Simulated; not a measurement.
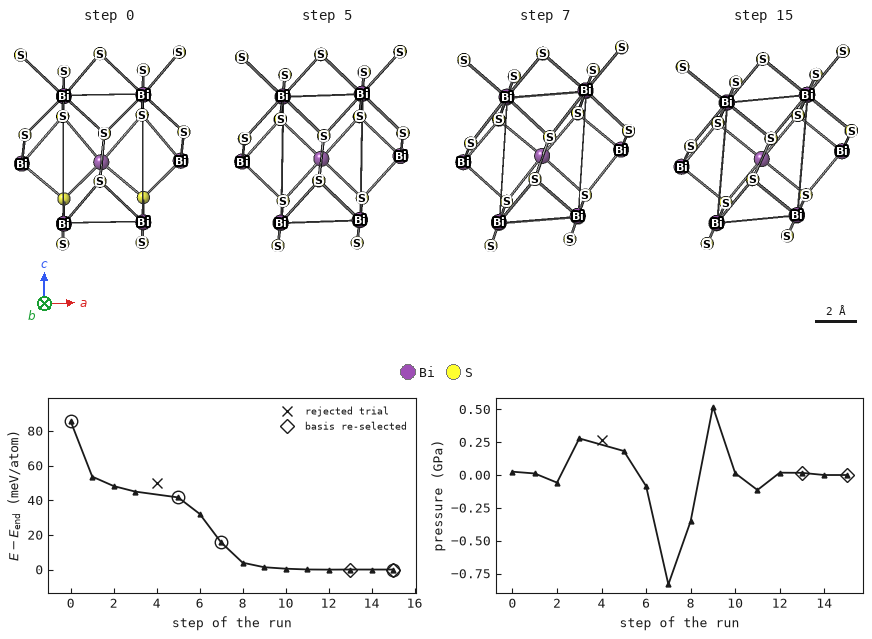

Frames of a relaxation of crystalline BiS$_{2}$ (built on the MgF2-58 type type), marked on the history of the run. A ball-and-stick model of the cell of the calculation, reduced to other axes, seen along the b axis. Lengths and directions refer to the drawn axes.

Case: shaken.

The calculation used DFT, PBEsol, plane waves, PAW.

Input
```yaml
crystal:
  lattice:
    - [6.2821698365, 0.0214535887, -0.0579933202]
    - [0.0204995972, 6.0003146362, -0.0295369498]
    - [-0.0358009162, -0.0190825511, 3.9130585401]
  atoms:
    - { symbol: Bi, position: [0.4706885786, 0.5262010211, 0.5237444911] }
    - { symbol: Bi, position: [-0.0064407097, -0.001457713, -0.0049572155] }
    - { symbol: S, position: [0.6956572382, 0.058643691, 0.483485053] }
    - { symbol: S, position: [0.32215303, 0.9396969543, 0.5396858514] }
    - { symbol: S, position: [0.1879454724, 0.4109088745, -0.006474561] }
    - { symbol: S, position: [0.8358660177, 0.5562156293, 0.0090769205] }
kpoints:
  mp_grid: { grid: [4, 4, 4] }
hamiltonian:
  xc: pbesol
scf:
  occupations: { method: fermi_dirac, width: 0.05 }
relax:
  f_tol: 0.01
  cell: {}
  max_steps: 120
```

Run as
```bash
dft run input.yaml --threads 2 --pin off --max-ram 2211MiB --backend cpu --events-out ev --progress --plain --runs-dir out
```

Q: What happens along the run?

A: After 12 accepted moves (15 points after the start) the energy has fallen by 85.4 meV per atom. The largest force component goes from 1.2 to 0.0011 eV/Å. Pressure: 0.02 GPa at the start and 0.00 GPa at the end. The line search rejected the trial step at point 4 of the run, counted from 0. At 2 points the geometry stayed and the basis and grid were re-selected for the new cell (energy shift of 0.1 meV per atom at most each time). S6 moves most relative to the cell: 0.38 Å roughly along −a. Largest moves by element: S 0.38 Å, Bi 0.26 Å. Cell: a 3.913 → 3.970 Å (+1.5 %), b 6.000 → 6.029 Å (+0.5 %), c 6.282 → 5.954 Å (−5.2 %), α 89.6° → 90.0°, β 88.9° → 79.7°, γ 89.4° → 90.0°. Volume −4.9 %. Near-neighbour distances that change, for instance: Bi1–S3 3.137 → 2.817 Å, Bi1–S6 3.088 → 2.815 Å, Bi1–S4 2.645 → 2.817 Å, Bi1–S5 2.679 → 2.815 Å. Bond angles that change, for instance: Bi1–S6–S5 132.4° → 100.3°, Bi1–S5–S6 123.4° → 146.9°, Bi2–S4–S3 123.4° → 100.3°. The space group (tolerance 0.01 Å) goes from P1 (No. 1) to P2_1/c (No. 14). The run took 4.2 min on 2 threads of AMD EPYC (Zen 3) (shared host), peak memory 0.47 GiB. Energy changes below include the shifts from bases selected anew. From step 0 to 5: Bi1 moves most (0.26 Å), volume −2.0 %, energy −43.8 meV per atom. From step 5 to 7: S3 moves most (0.23 Å), volume −1.6 %, energy −26.0 meV per atom. From step 7 to 15: S3 moves most (0.12 Å), volume −1.5 %, energy −15.6 meV per atom.

Limits of the set-up: the k-point mesh may be coarse for a cell with partly filled bands.
